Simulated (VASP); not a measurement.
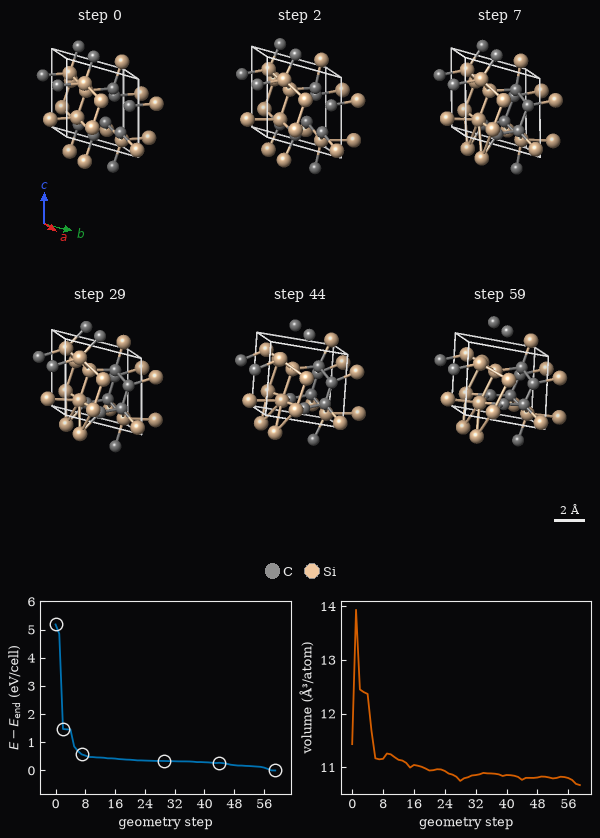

Frames of a relaxation of crystalline SiC (a generated structure, set up in Pm), marked on the history of the run. The picture is a ball-and-stick view of the cell of the calculation, seen slightly off an axis.

The run lets cell and atoms move.

Theory: Kohn-Sham DFT of a periodic cell, PBE, VASP PAW PBE potentials, recommended in VASP.

The input:
```
ALGO = Normal ; EDIFF = 1E-6
EDIFFG = -0.01 ; ENCUT = 600
GGA = PE ; IBRION = 2
ISIF = 3 ; ISMEAR = 0
KPAR = 2 ; LASPH = T
LCHARG = F ; LREAL = F
LWAVE = F ; NELM = 60
NSW = 60 ; PREC = Accurate
SIGMA = 0.02
```

Run as
```bash
cat potpaw_PBE.64/C/POTCAR potpaw_PBE.64/Si/POTCAR > POTCAR
mpirun -np 2 vasp_std > vasp.out
```

**What happens along the run?**

The relaxation stopped without meeting its thresholds, so the last structure isn't shown to be converged. Over 59 geometry steps the energy falls by 5.185 eV per cell of the calculation. The largest force component goes from 10 to 1.5 eV/Å. Pressure: 19.83 GPa at the start and 0.17 GPa at the end. A C atom moves most relative to the cell: 0.75 Å roughly along [0 1 1]. Largest moves by element: C 0.75 Å, Si 0.55 Å. The drawn cell changes as follows: a 3.186 → 2.852 Å (−10.5 %), b 5.518 → 5.955 Å (+7.9 %), c 5.518 → 5.124 Å (−7.1 %), α 109.5° → 101.3°; the volume changes by −6.7 %. Some distances before and after: C–Si 1.951 → 2.889 Å, C–Si 3.186 → 2.479 Å, Si–Si 3.736 → 3.092 Å, Si–Si 3.186 → 2.544 Å. New bonds form, among them: C–C (1.95 → 1.47 Å), C–C (1.95 → 1.57 Å). Bonds break, among them: C–Si (1.95 → 2.89 Å). Among the angles between lasting bonds that change: C–Si–Si 109.5° → 68.1°, Si–Si–Si 109.5° → 74.9°, C–Si–Si 109.5° → 130.8°. The space group stays Pm (No. 6). From step 0 to 2: a Si atom moves most (0.23 Å), volume +8.9 %, energy −3.712 eV per cell of the calculation. From step 2 to 7: a C atom moves most (0.23 Å), volume −10.5 %, energy −0.899 eV per cell of the calculation. From step 7 to 29: a Si atom moves most (0.21 Å), volume −3.2 %, energy −0.236 eV per cell of the calculation. From step 29 to 44: a Si atom moves most (0.30 Å), volume −0.3 %, energy −63.9 meV per cell of the calculation. From step 44 to 59: a C atom moves most (0.35 Å), volume −0.9 %, energy −0.273 eV per cell of the calculation.

| step | E − E(0), meV/atom | largest force component, eV/Å | pressure, GPa | volume, Å³/atom |
| --- | --- | --- | --- | --- |
| 0 | 0.00 | 10.2044 | 19.83 | 11.430 |
| 1 | -41.29 | 3.9904 | -14.28 | 13.933 |
| 2 | -464.03 | 1.2772 | -7.76 | 12.449 |
| 3 | -465.70 | 1.3274 | -7.07 | 12.400 |
| 4 | -465.99 | 1.3632 | -6.54 | 12.366 |
| 5 | -541.50 | 0.9626 | -1.72 | 11.680 |
| 6 | -561.61 | 0.8301 | 3.42 | 11.167 |
| 7 | -576.46 | 1.0733 | 0.33 | 11.147 |
| 8 | -582.04 | 0.7046 | 0.96 | 11.156 |
| 9 | -588.36 | 0.4064 | -0.93 | 11.255 |
| 10 | -588.58 | 0.3509 | -0.65 | 11.240 |
| 13 | -591.68 | 0.3600 | 0.33 | 11.124 |
| 15 | -594.30 | 0.5315 | 0.12 | 10.993 |
| 18 | -598.60 | 0.2719 | -0.36 | 11.008 |
| 20 | -600.43 | 0.2094 | 0.63 | 10.938 |
| 23 | -603.50 | 0.1754 | -0.44 | 10.959 |
| 25 | -604.76 | 0.3014 | -0.10 | 10.882 |
| 28 | -605.72 | 0.1257 | 1.02 | 10.745 |
| 31 | -606.81 | 0.1191 | -0.15 | 10.846 |
| 33 | -607.77 | 0.1147 | -0.42 | 10.868 |
| 36 | -608.22 | 0.2319 | -0.53 | 10.884 |
| 38 | -610.91 | 0.3459 | -0.33 | 10.867 |
| 41 | -612.25 | 0.3438 | -0.13 | 10.851 |
| 44 | -613.97 | 0.6878 | 0.48 | 10.765 |
| 46 | -618.48 | 0.4205 | 0.31 | 10.801 |
| 49 | -626.37 | 0.2792 | -0.38 | 10.826 |
| 51 | -627.70 | 0.2825 | -0.02 | 10.809 |
| 54 | -630.72 | 0.2835 | -0.53 | 10.823 |
| 56 | -635.33 | 0.3751 | -0.20 | 10.798 |
| 59 | -648.13 | 1.4535 | 0.17 | 10.667 |

Cost: the PBE cell relaxation behind this (8 atoms in its input) lasted 27 min of wall time on 2 MPI ranks of AMD EPYC 9R14 (Zen 4). The host was shared with other jobs.
